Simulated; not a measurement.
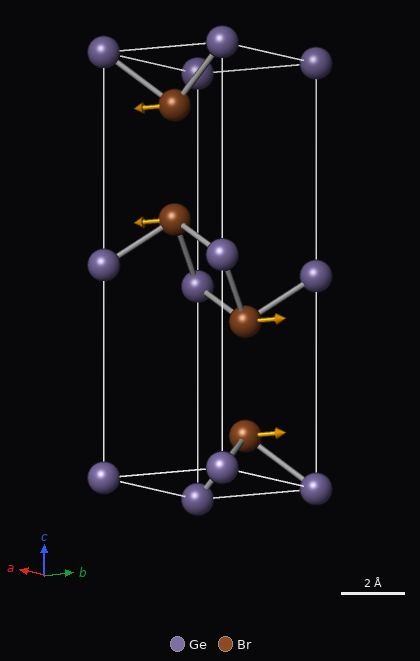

One vibrational mode of a crystal of GeBr2 (a generated structure) at the zone centre. The orange arrows are the displacements of the atoms (eigenvector over the root of the mass), of arbitrary overall length and sign. Style: ball-and-stick. Shown: the cell of the calculation, from a free direction.

Theory: DFT PBE+D3(BJ), scalar-relativistic, plane waves, PAW. (plane-wave cutoff 420 eV; k-point mesh 12 × 12 × 2; occupations fixed; no spin polarisation)

Frequencies are those without the non-analytic (LO–TO) term.

Q: Describe the mode and give its frequency.

A: This is the E₂g mode (doubly degenerate; one member of the set is drawn) at 101 cm⁻¹, optical level 6 of 10, counted from below, Raman-active by symmetry. The Ge atoms stay at rest; atoms of one kind move against one another, with no net shift of their sublattice.

Run time: the PBE+D3(BJ) phonon run behind this needed 4.4 min of wall time on 4 threads of Arm Neoverse V1, with a peak memory of 2.7 GiB. The host was shared, and the program was a development build.
